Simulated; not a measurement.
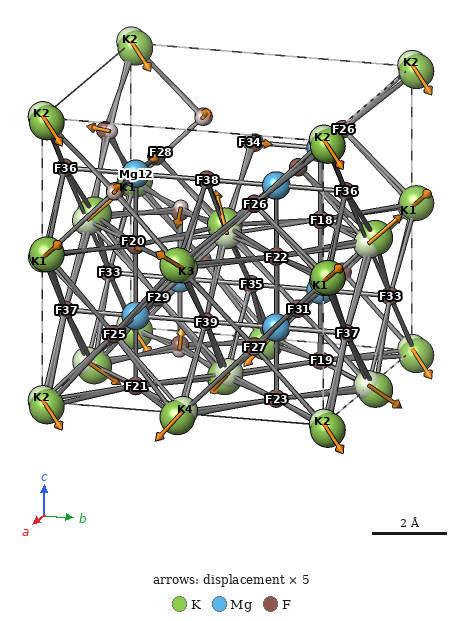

A relaxation of a defect cell of composition K$_{8}$Mg$_{7}$F$_{24}$ (cell charge −2). The starting structure is drawn faded, the final one solid; orange arrows show the displacements, 5 times their true length.

Style: ball-and-stick. Shown: the cell of the calculation (origin shifted), slightly off an axis.

Method: DFT, PBEsol, PAW, plane waves. Set-up: plane-wave cutoff 420 eV; k-point mesh 1 × 1 × 1; mesh shifted by (0.25, 0.25, 0.25); no spin polarisation; atoms relaxed in a fixed cell; force threshold 0.03 eV/Å; at most 80 steps.

What happened in the run?

Answer. The atom that moves furthest is a K atom (0.28 Å roughly along [−2 −1 2]). Largest moves by element: K 0.28 Å, F 0.15 Å, Mg 0.05 Å. The cell stays as it was. Some distances before and after: K–Mg 3.405 → 3.703 Å, K–Mg 3.427 → 3.706 Å, F–K 2.761 → 3.026 Å, F–K 2.789 → 3.029 Å. Bond angles that change, for instance: K–F–K 179.6° → 168.3°, K–F–K 179.4° → 168.2°, K–F–K 91.7° → 81.6°. Over 4 geometry steps the energy falls by 2.105 eV per cell of the calculation. Largest force component: 2 eV/Å at the start, 0.019 eV/Å at the end.

Limits of the set-up: the periodic images lie only 8.0 Å apart, so the values are limited by the cell's size; the cell is charged, on a uniform background, and energies carry no finite-size correction.

Cost: the PBEsol relaxation behind this (39 atoms in its input) took 3.2 s (wall time) on one NVIDIA GB300 GPU, with 8 threads of Arm Neoverse V2. Launch command: `dft run in.yaml --threads 8 --pin off --max-ram 118750MiB --runs-dir r --events-out ev --progress --plain --backend cuda --devices 0,`. The host was shared with other jobs. The program was a development build.
